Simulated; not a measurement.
## Si$_{16}$H: geometry relaxation (part 1 of 2)

The run: geometry relaxation of Si$_{16}$H (defect cell, 17 atoms in the cell). Method and program: DFT r2SCAN, scalar-relativistic, plane waves, PAW, spin-polarised.

It belongs to a series of runs on one base structure; here: end point A relaxed.

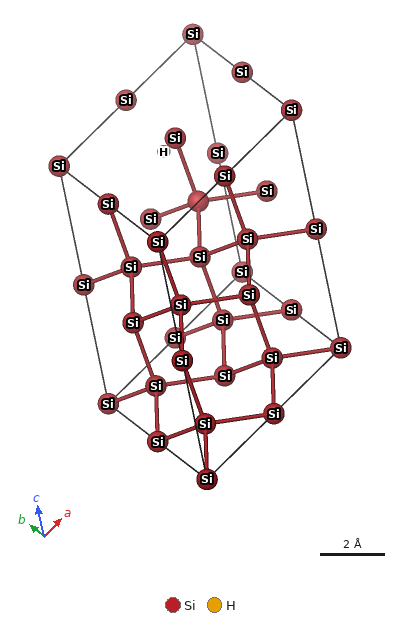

Fig. 1: The starting structure (ball-and-stick view of the cell of the calculation, seen slightly off an axis). An atom can appear more than once, as a periodic image.

## Input file
```yaml
crystal:
  lattice:
    - [0.0, 5.43, 5.43]
    - [5.43, 0.0, 5.43]
    - [5.43, 5.43, 0.0]
  atoms:
    - { symbol: Si, position: [0.0, 0.0, 0.0] }
    - { symbol: Si, position: [0.125, 0.125, 0.125] }
    - { symbol: Si, position: [0.0, 0.0, 0.5] }
    - { symbol: Si, position: [0.125, 0.125, 0.625] }
    - { symbol: Si, position: [0.0, 0.5, 0.0] }
    - { symbol: Si, position: [0.125, 0.625, 0.125] }
    - { symbol: Si, position: [0.0, 0.5, 0.5] }
    - { symbol: Si, position: [0.125, 0.625, 0.625] }
    - { symbol: Si, position: [0.5, 0.0, 0.0] }
    - { symbol: Si, position: [0.625, 0.125, 0.125] }
    - { symbol: Si, position: [0.5, 0.0, 0.5] }
    - { symbol: Si, position: [0.625, 0.125, 0.625] }
    - { symbol: Si, position: [0.5, 0.5, 0.0] }
    - { symbol: Si, position: [0.625, 0.625, 0.125] }
    - { symbol: Si, position: [0.5, 0.5, 0.5] }
    - { symbol: Si, position: [0.625, 0.625, 0.625] }
    - { symbol: H, position: [0.5735284, 0.8152799, 0.8025188], spin: 1.0 }
magnetization:
  spin_polarized: true
basis:
  ecutwfc: 500.0
kpoints:
  mp_grid: { grid: [2, 2, 2] }
hamiltonian:
  xc: r2scan
scf:
  occupations: { method: gaussian, width: 0.02 }
  lower_state_search: "off"
relax:
  f_tol: 0.03
  max_steps: 60
  adjacent_minimum: "off"
```

Run on 2 threads of AMD EPYC (Zen 3), 16 GiB of memory available, shared host.

Command:
```bash
dft run input.yaml --threads 2 --pin off --max-ram 5120MiB --backend cpu --events-out ev --progress --plain --runs-dir out
```

## Log
```
Engine: dft, x86_64-unknown-linux-gnu
Pseudopotentials: kind: paw
Pseudopotential: Si, paw, valence charge 4, recommended cutoff 500 eV (meta_gga), Si.paw
Pseudopotential: H, paw, valence charge 1, recommended cutoff 500 eV (meta_gga), H.paw
Functional definition: r2SCAN
  parameter k0 = 0.174
  parameter k1 = 0.065
  parameter a1 = 4.9479
  exchange = r2scan_x(k0 = k0, k1 = k1, a1 = a1)
  correlation = r2scan_c
Crystal: 17 atoms, lattice volume = 320.206 Å³
Basis set: ecut = 500 eV, 8099 PW (Γ), exchange–correlation on 240×240×240 points (64 copies of the dense FFT grid, shifted against one another)
Bands: 50, of which v1, the nominal top of the filled ones, is band 33 counted from 1 (32 counted from 0)
Symmetry: 1 space group operations
Space group: P1 (ITA 1), of the structure as read, at distance tolerance 6.8e-5 Å
Magnetic group: BNS 1.1 (UNI 1), of the structure as read, at distance tolerance 6.8e-5 Å
k-points: 8
Non-local potential: Si, projectors of the file, l = 0: 2, l = 1: 2, l = 2: 2
Non-local potential: H, projectors of the file, l = 0: 2, l = 1: 1
PAW form: soft (Blöchl's): semilocal exchange-correlation on the pseudo side does not see the compensation charge
PAW frozen core: Si, regenerated for the run's functional (the file was generated under x = pbe(κ = 0.804, μ = 0.2195149727645171), c = pbe(β = 0.06672455060314922))
PAW one-centre angular grid: Si, 302 points (default); XC on 160 Gauss nodes
PAW one-centre angular grid: H, 302 points (default); XC on 160 Gauss nodes
Starting moments: Σ|m| = 1 μB on 1 of 17 sites
Initial wavefunctions: pseudopotential atomic-orbital guess
Functional: x = r2scan, c = r2scan; τ floored in thin density (d = 2e-4 eV/Å³)
SCF iter   1: F=-10237.067419 eV  HF=-10236.970106 eV  |F-HF|=9.73e-2  |Δ(HF+E_count)|=         —  Δρ=2.41e-2 (↑2.41e-2 ↓2.37e-2)  dr2=6.29e0  dr2_τ=3.20e-2  dr2_m=3.86e-2  M=1.000 μB ∫|m|=1.033 μB  β_m=0.30  ethr=3.10e-3  ⟨swp⟩=10.3  Hψ=4457  notcnv=0  defer=27
preconditioner: auto → Resta (q_TF=auto, 2.092 Å⁻¹)  ε∞=4.7  [insulator: Δε(μ)=0.117 eV  Ē_g=8.722 eV  σ=0.020 eV  W_gap=1.00  n_scr=58 (ndim 8)  ℏωp=16.7 eV  f_vac=0.000  D(μ)=0.00/eV (n_scr^D=0)  ε∞_Penn≈4.7]
spin=Collinear: Resta preconditioning applied to the charge; magnetization (m = ρ↑ − ρ↓) channel mixes plain (no charge-response kernel on spin).
SCF iter   2: F=-10237.311492 eV  HF=-10237.085458 eV  |F-HF|=2.26e-1  |Δ(HF+E_count)|=   1.15e-1  Δρ=1.84e-2 (↑1.84e-2 ↓1.80e-2)  dr2=3.66e0  dr2_τ=2.49e-3  dr2_m=2.89e-2  M=0.982 μB ∫|m|=1.033 μB  β_m=0.30  ethr=3.10e-3  ⟨swp⟩=2.4  Hψ=1086  notcnv=0  defer=82  κ⁻¹=1.0e0(r=1)
SCF iter   3: F=-10237.591646 eV  HF=-10237.447255 eV  |F-HF|=1.44e-1  |Δ(HF+E_count)|=   3.62e-1  Δρ=4.66e-3 (↑2.97e-3 ↓4.66e-3)  dr2=6.34e-2  dr2_τ=4.13e-4  dr2_m=3.30e-2  M=0.935 μB ∫|m|=0.989 μB  β_m=0.30  ethr=3.10e-3  ⟨swp⟩=3.5  Hψ=1344  notcnv=0  defer=82  κ⁻¹=1.3e-3(r=2)
SCF iter   4: F=-10237.623619 eV  HF=-10237.535004 eV  |F-HF|=8.86e-2  |Δ(HF+E_count)|=   8.77e-2  Δρ=3.82e-3 (↑2.55e-3 ↓3.82e-3)  dr2=2.97e-2  dr2_τ=2.12e-4  dr2_m=2.43e-2  M=0.968 μB ∫|m|=1.021 μB  β_m=0.30  ethr=9.76e-5  ⟨swp⟩=2.8  Hψ=1356  notcnv=0  defer=153  κ⁻¹=7.4e-4(r=3)
SCF iter   5: F=-10237.645092 eV  HF=-10237.602240 eV  |F-HF|=4.29e-2  |Δ(HF+E_count)|=   6.72e-2  Δρ=3.69e-3 (↑3.69e-3 ↓2.28e-3)  dr2=1.32e-2  dr2_τ=3.05e-4  dr2_m=2.55e-2  M=0.744 μB ∫|m|=0.824 μB  β_m=0.30  ethr=4.58e-5  ⟨swp⟩=2.9  Hψ=1580  notcnv=0  defer=153  κ⁻¹=1.7e-4(r=4)
SCF iter   6: F=-10237.661578 eV  HF=-10237.628375 eV  |F-HF|=3.32e-2  |Δ(HF+E_count)|=   2.61e-2  Δρ=2.88e-3 (↑2.88e-3 ↓2.06e-3)  dr2=6.39e-3  dr2_τ=2.00e-4  dr2_m=1.74e-2  M=0.721 μB ∫|m|=0.801 μB  β_m=0.30  ethr=2.03e-5  ⟨swp⟩=2.5  Hψ=1179  notcnv=0  defer=153  κ⁻¹=1.4e-5(r=5)
SCF iter   7: F=-10237.662116 eV  HF=-10237.653972 eV  |F-HF|=8.14e-3  |Δ(HF+E_count)|=   2.56e-2  Δρ=3.36e-3 (↑3.36e-3 ↓1.68e-3)  dr2=2.93e-2  dr2_τ=2.90e-4  dr2_m=1.67e-2  M=0.545 μB ∫|m|=0.651 μB  β_m=0.30  ethr=9.84e-6  ⟨swp⟩=2.5  Hψ=1380  notcnv=0  defer=153  κ⁻¹=8.7e-6(r=6)
SCF iter   8: F=-10237.676316 eV  HF=-10237.666440 eV  |F-HF|=9.88e-3  |Δ(HF+E_count)|=   1.25e-2  Δρ=2.63e-3 (↑2.63e-3 ↓1.46e-3)  dr2=1.39e-2  dr2_τ=1.53e-4  dr2_m=1.14e-2  M=0.513 μB ∫|m|=0.624 μB  β_m=0.30  ethr=9.84e-6  ⟨swp⟩=2.5  Hψ=1355  notcnv=0  defer=153  κ⁻¹=8.6e-6(r=7)
SCF iter   9: F=-10237.684544 eV  HF=-10237.675169 eV  |F-HF|=9.38e-3  |Δ(HF+E_count)|=   8.73e-3  Δρ=1.97e-3 (↑1.97e-3 ↓1.32e-3)  dr2=6.30e-3  dr2_τ=8.98e-5  dr2_m=7.46e-3  M=0.505 μB ∫|m|=0.614 μB  β_m=0.30  ethr=9.84e-6  ⟨swp⟩=2.3  Hψ=1090  notcnv=0  defer=153  κ⁻¹=7.1e-7(r=8)
SCF iter  10: F=-10237.689008 eV  HF=-10237.681778 eV  |F-HF|=7.23e-3  |Δ(HF+E_count)|=   6.61e-3  Δρ=1.52e-3 (↑1.52e-3 ↓1.13e-3)  dr2=2.93e-3  dr2_τ=5.74e-5  dr2_m=4.93e-3  M=0.502 μB ∫|m|=0.606 μB  β_m=1.20  ethr=9.70e-6  ⟨swp⟩=2.4  Hψ=1120  notcnv=0  defer=153
Mixer restart at iter 10: flushing history
spin-set hold released at iteration 10 (site moments contracting): the magnetisation degrees of freedom join the quasi-Newton model from the next iteration; the mixer history was flushed
SCF iter  11: F=-10237.695218 eV  HF=-10237.694701 eV  |F-HF|=5.16e-4  |Δ(HF+E_count)|=   1.29e-2  Δρ=4.39e-4 (↑4.39e-4 ↓3.59e-4)  dr2=1.32e-3  dr2_τ=7.31e-6  dr2_m=3.22e-4  M=0.500 μB ∫|m|=0.591 μB  β_m=1.20  ethr=4.50e-6  ⟨swp⟩=3.0  Hψ=1618  notcnv=0  defer=153  κ⁻¹=1.0e0(r=1)
SCF iter  12: F=-10237.696238 eV  HF=-10237.696000 eV  |F-HF|=2.37e-4  |Δ(HF+E_count)|=   1.30e-3  Δρ=1.72e-4 (↑1.72e-4 ↓1.41e-4)  dr2=5.28e-4  dr2_τ=5.73e-7  dr2_m=8.63e-6  M=0.500 μB ∫|m|=0.581 μB  β_m=1.20  ethr=2.04e-6  ⟨swp⟩=2.8  Hψ=1414  notcnv=0  defer=153  κ⁻¹=4.7e-2(r=2)
SCF iter  13: F=-10237.696457 eV  HF=-10237.696375 eV  |F-HF|=8.26e-5  |Δ(HF+E_count)|=   3.75e-4  Δρ=8.69e-5 (↑7.82e-5 ↓8.69e-5)  dr2=6.52e-5  dr2_τ=1.74e-7  dr2_m=9.33e-6  M=0.500 μB ∫|m|=0.575 μB  β_m=1.20  ethr=8.13e-7  ⟨swp⟩=2.1  Hψ=1193  notcnv=0  defer=153  κ⁻¹=1.7e-2(r=3)
iter 14 did not close the SCF: its close was put off for a magnetic moment that had not settled (scf_convergence_deferred on its scf_iter line)
SCF iter  14: F=-10237.696479 eV  HF=-10237.696473 eV  |F-HF|=6.08e-6  |Δ(HF+E_count)|=   9.77e-5  Δρ=3.48e-5 (↑3.09e-5 ↓3.48e-5)  dr2=9.84e-6  dr2_τ=2.22e-8  dr2_m=9.04e-7  M=0.500 μB ∫|m|=0.575 μB  β_m=1.20  ethr=3.46e-8  ⟨swp⟩=2.6  Hψ=2560  notcnv=0  κ⁻¹=1.3e-3(r=4)
iter 15 did not close the SCF: its close was put off for a magnetic moment that had not settled (scf_convergence_deferred on its scf_iter line)
SCF iter  15: F=-10237.696481 eV  HF=-10237.696480 eV  |F-HF|=1.20e-6  |Δ(HF+E_count)|=   7.38e-6  Δρ=1.74e-5 (↑1.74e-5 ↓1.64e-5)  dr2=3.16e-6  dr2_τ=6.30e-9  dr2_m=1.58e-7  M=0.500 μB ∫|m|=0.577 μB  β_m=1.20  ethr=1.51e-8  ⟨swp⟩=2.0  Hψ=2535  notcnv=0  κ⁻¹=2.7e-4(r=5)
iter 16 did not close the SCF: its close was put off for a magnetic moment that had not settled (scf_convergence_deferred on its scf_iter line)
SCF iter  16: F=-10237.696482 eV  HF=-10237.696481 eV  |F-HF|=4.56e-7  |Δ(HF+E_count)|=   1.18e-6  Δρ=6.96e-6 (↑6.96e-6 ↓6.71e-6)  dr2=5.82e-7  dr2_τ=1.06e-9  dr2_m=3.03e-8  M=0.500 μB ∫|m|=0.576 μB  β_m=1.20  ethr=4.85e-9  ⟨swp⟩=1.4  Hψ=2037  notcnv=0  κ⁻¹=9.9e-5(r=6)
SCF iter  17: F=-10237.696482 eV  HF=-10237.696482 eV  |F-HF|=6.02e-8  |Δ(HF+E_count)|=   5.01e-7  Δρ=2.67e-6 (↑2.39e-6 ↓2.67e-6)  dr2=1.05e-7  dr2_τ=1.54e-10  dr2_m=1.97e-9  M=0.500 μB ∫|m|=0.576 μB  ethr=8.95e-10  ⟨swp⟩=1.0  Hψ=2029  notcnv=0
SCF 1 converged in 17 iterations: F = -10237.696482 eV  dr2 = 1.05e-7
  greatest PAW one-centre occupation: 0.646 electrons in one spin orbital (limit 2), on the Si atom at site 14 (counted from 0), in its partial waves of l = 0
relax step   1: F+E_penalty+E_count = -10237.69648168 eV  Δ(F+E_penalty+E_count) = +0.000e0 eV  max|allowed force component| = 1.575e-1 eV/Å  Δτ_max = 0.0000 Å  (17 SCF iters, dr2 threshold 2.25e-5 eV, accepted)
Initial density: handed on by an earlier stage of this run
Starting moments: Σ|m| = 1 μB on 1 of 17 sites; this step starts from the density that it was given
Initial wavefunctions: those handed on with the density
iter 1 solved again at ethr=7.20e-6 eV; its pass at ethr=3.10e-3 eV (dr2=4.68e-3 eV) is discarded
SCF iter   1: F=-10237.699281 eV  HF=-10237.687361 eV  |F-HF|=1.19e-2  |Δ(HF+E_count)|=         —  Δρ=1.58e-3 (↑8.99e-4 ↓1.58e-3)  dr2=4.87e-3  dr2_τ=1.33e-4  dr2_m=3.84e-3  M=0.500 μB ∫|m|=0.578 μB  β_m=1.20  ethr=7.20e-6  ⟨swp⟩=2.2  Hψ=2779  notcnv=0  defer=153
preconditioner: auto → Kerker (q_TF=auto, 2.092 Å⁻¹)  [metal: Δε(μ)=0.004 eV  Ē_g=8.568 eV  σ=0.020 eV  W_gap=0.11  n_scr=58 (ndim 8)  ℏωp=16.7 eV  f_vac=0.000  D(μ)=7.91/eV (n_scr^D=58)]
[...]
spin=Collinear: Kerker preconditioning applied to the charge; magnetization (m = ρ↑ − ρ↓) channel mixes plain (no charge-response kernel on spin).
  greatest PAW one-centre occupation: 0.646 electrons in one spin orbital (limit 2), on the Si atom at site 8 (counted from 0), in its partial waves of l = 0
relax step   2: F+E_penalty+E_count = -10237.70543210 eV  Δ(F+E_penalty+E_count) = -8.950e-3 eV  max|allowed force component| = 1.042e-1 eV/Å  Δτ_max = 0.0796 Å  (10 SCF iters, dr2 threshold 1.55e-6 eV, accepted)
preconditioner: auto → Resta (q_TF=auto, 2.092 Å⁻¹)  ε∞=4.8  [insulator: Δε(μ)=0.098 eV  Ē_g=8.573 eV  σ=0.020 eV  W_gap=1.00  n_scr=58 (ndim 8)  ℏωp=16.7 eV  f_vac=0.000  D(μ)=0.02/eV (n_scr^D=0)  ε∞_Penn≈4.8]
spin=Collinear: Resta preconditioning applied to the charge; magnetization (m = ρ↑ − ρ↓) channel mixes plain (no charge-response kernel on spin).
  greatest PAW one-centre occupation: 0.649 electrons in one spin orbital (limit 2), on the Si atom at site 15 (counted from 0), in its partial waves of l = 0
relax step   3: F+E_penalty+E_count = -10237.74700460 eV  Δ(F+E_penalty+E_count) = -4.157e-2 eV  max|allowed force component| = 3.306e-1 eV/Å  Δτ_max = 0.1964 Å  (13 SCF iters, accepted)
preconditioner: auto → Resta (q_TF=auto, 2.092 Å⁻¹)  ε∞=4.8  [insulator: Δε(μ)=0.165 eV  Ē_g=8.587 eV  σ=0.020 eV  W_gap=1.00  n_scr=58 (ndim 8)  ℏωp=16.7 eV  f_vac=0.000  D(μ)=0.00/eV (n_scr^D=0)  ε∞_Penn≈4.8]
spin=Collinear: Resta preconditioning applied to the charge; magnetization (m = ρ↑ − ρ↓) channel mixes plain (no charge-response kernel on spin).
  greatest PAW one-centre occupation: 0.651 electrons in one spin orbital (limit 2), on the Si atom at site 9 (counted from 0), in its partial waves of l = 0
relax step   4: F+E_penalty+E_count = -10237.82471819 eV  Δ(F+E_penalty+E_count) = -7.771e-2 eV  max|allowed force component| = 4.371e-1 eV/Å  Δτ_max = 0.1946 Å  (8 SCF iters, dr2 threshold 4.78e-5 eV, accepted)
preconditioner: auto → Resta (q_TF=auto, 2.092 Å⁻¹)  ε∞=4.8  [insulator: Δε(μ)=0.056 eV  Ē_g=8.603 eV  σ=0.020 eV  W_gap=0.95  n_scr=58 (ndim 8)  ℏωp=16.7 eV  f_vac=0.000  D(μ)=1.00/eV (n_scr^D=0)  ε∞_Penn≈4.8]
spin=Collinear: Resta preconditioning applied to the charge; magnetization (m = ρ↑ − ρ↓) channel mixes plain (no charge-response kernel on spin).
  greatest PAW one-centre occupation: 0.652 electrons in one spin orbital (limit 2), on the Si atom at site 9 (counted from 0), in its partial waves of l = 0
relax step   5: F+E_penalty+E_count = -10237.86993371 eV  Δ(F+E_penalty+E_count) = -4.522e-2 eV  max|allowed force component| = 4.392e-1 eV/Å  Δτ_max = 0.1961 Å  (8 SCF iters, dr2 threshold 1.00e-4 eV, accepted)
preconditioner: auto → Resta (q_TF=auto, 2.092 Å⁻¹)  ε∞=4.8  [insulator: Δε(μ)=0.101 eV  Ē_g=8.595 eV  σ=0.020 eV  W_gap=1.00  n_scr=58 (ndim 8)  ℏωp=16.7 eV  f_vac=0.000  D(μ)=0.01/eV (n_scr^D=0)  ε∞_Penn≈4.8]
spin=Collinear: Resta preconditioning applied to the charge; magnetization (m = ρ↑ − ρ↓) channel mixes plain (no charge-response kernel on spin).
relax step   6: F+E_penalty+E_count = -10237.88617699 eV  Δ(F+E_penalty+E_count) = -1.624e-2 eV  max|allowed force component| = 3.328e-2 eV/Å  Δτ_max = 0.0480 Å  (7 SCF iters, dr2 threshold 1.00e-4 eV, accepted)
preconditioner: auto → Resta (q_TF=auto, 2.092 Å⁻¹)  ε∞=4.8  [insulator: Δε(μ)=0.091 eV  Ē_g=8.593 eV  σ=0.020 eV  W_gap=1.00  n_scr=58 (ndim 8)  ℏωp=16.7 eV  f_vac=0.000  D(μ)=0.04/eV (n_scr^D=0)  ε∞_Penn≈4.8]
spin=Collinear: Resta preconditioning applied to the charge; magnetization (m = ρ↑ − ρ↓) channel mixes plain (no charge-response kernel on spin).
relax step   7: F+E_penalty+E_count = -10237.88617726 eV  Δ(F+E_penalty+E_count) = -2.716e-7 eV  max|allowed force component| = 3.331e-2 eV/Å  Δτ_max = 0.0000 Å  (6 SCF iters, accepted)
preconditioner: auto → Resta (q_TF=auto, 2.092 Å⁻¹)  ε∞=4.8  [insulator: Δε(μ)=0.135 eV  Ē_g=8.594 eV  σ=0.020 eV  W_gap=1.00  n_scr=58 (ndim 8)  ℏωp=16.7 eV  f_vac=0.000  D(μ)=0.00/eV (n_scr^D=0)  ε∞_Penn≈4.8]
spin=Collinear: Resta preconditioning applied to the charge; magnetization (m = ρ↑ − ρ↓) channel mixes plain (no charge-response kernel on spin).
  greatest PAW one-centre occupation: 0.650 electrons in one spin orbital (limit 2), on the Si atom at site 9 (counted from 0), in its partial waves of l = 0
relax step   8: F+E_penalty+E_count = -10237.88662426 eV  Δ(F+E_penalty+E_count) = -4.470e-4 eV  max|allowed force component| = 3.380e-2 eV/Å  Δτ_max = 0.0501 Å  (10 SCF iters, accepted)
preconditioner: auto → Resta (q_TF=auto, 2.092 Å⁻¹)  ε∞=4.8  [insulator: Δε(μ)=0.155 eV  Ē_g=8.595 eV  σ=0.020 eV  W_gap=1.00  n_scr=58 (ndim 8)  ℏωp=16.7 eV  f_vac=0.000  D(μ)=0.00/eV (n_scr^D=0)  ε∞_Penn≈4.8]
spin=Collinear: Resta preconditioning applied to the charge; magnetization (m = ρ↑ − ρ↓) channel mixes plain (no charge-response kernel on spin).
relax step   9: F+E_penalty+E_count = -10237.88718610 eV  Δ(F+E_penalty+E_count) = -5.618e-4 eV  max|allowed force component| = 4.058e-3 eV/Å  Δτ_max = 0.0253 Å  (8 SCF iters, dr2 threshold 1.14e-6 eV, accepted)
preconditioner: auto → Resta (q_TF=auto, 2.092 Å⁻¹)  ε∞=4.8  [insulator: Δε(μ)=0.161 eV  Ē_g=8.595 eV  σ=0.020 eV  W_gap=1.00  n_scr=58 (ndim 8)  ℏωp=16.7 eV  f_vac=0.000  D(μ)=0.00/eV (n_scr^D=0)  ε∞_Penn≈4.8]
spin=Collinear: Resta preconditioning applied to the charge; magnetization (m = ρ↑ − ρ↓) channel mixes plain (no charge-response kernel on spin).
relax step  10: F+E_penalty+E_count = -10237.88718611 eV  Δ(F+E_penalty+E_count) = -3.611e-9 eV  max|allowed force component| = 4.060e-3 eV/Å  Δτ_max = 0.0000 Å  (2 SCF iters, accepted)
```

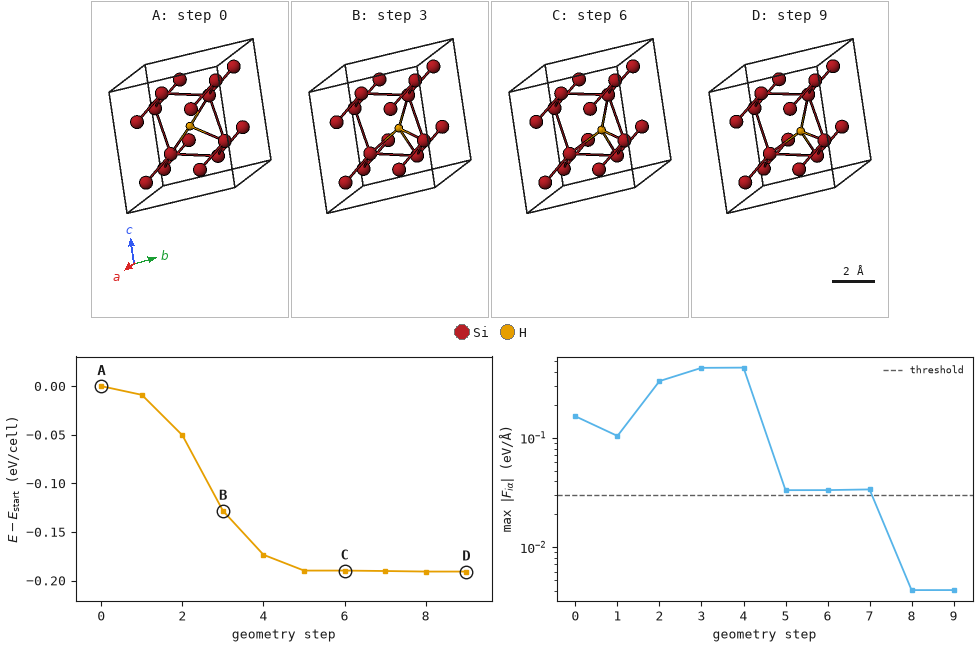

Fig. 2: Frames of the relaxation (ball-and-stick view of the cell of the calculation (origin shifted), seen slightly off an axis) above the curves, on which the letters mark them (the first geometry is step 0 here and step 1 in the log).

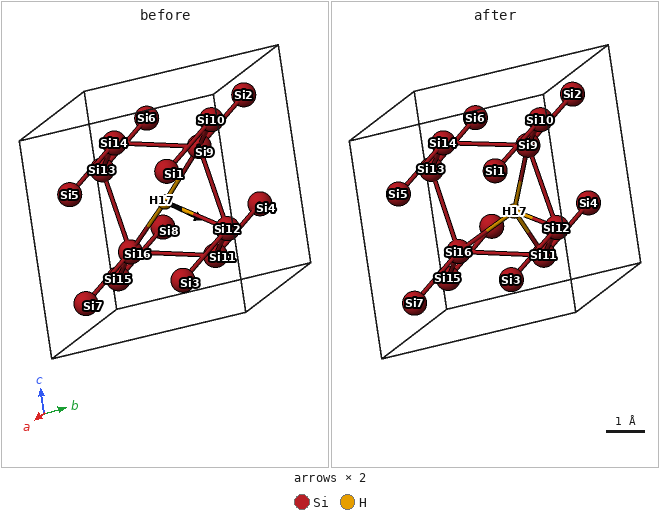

Fig. 3: Before (left) and after (right) the relaxation, at one scale (ball-and-stick view of the cell of the calculation (origin shifted), seen slightly off an axis). The black arrows give the displacements, magnified 2 times. The energy falls by 0.191 eV per cell of the calculation in 9 geometry steps. Largest force component: 0.16 eV/Å at the start, 0.0041 eV/Å at the end. The atom that moves furthest is H17 (0.57 Å). Largest moves by element: H 0.57 Å, Si 0.06 Å. The cell stays as it was. Distances before and after: Si11–H17 2.223 → 1.746 Å, Si12–H17 2.198 → 1.756 Å, Si16–H17 2.242 → 2.409 Å, Si9–H17 2.264 → 2.338 Å. Among the angles that change: Si9–H17–Si16 175.7° → 147.7°, Si12–H17–Si16 119.7° → 138.2°, Si11–Si16–H17 57.8° → 42.9°. (Atoms are counted from 1 in the order of the input.)

The r2SCAN relaxation behind this (17 atoms in its input) needed 6.4 min on 2 threads of AMD EPYC 7R13 (Zen 3). The machine was shared with other jobs. The program was a development build.
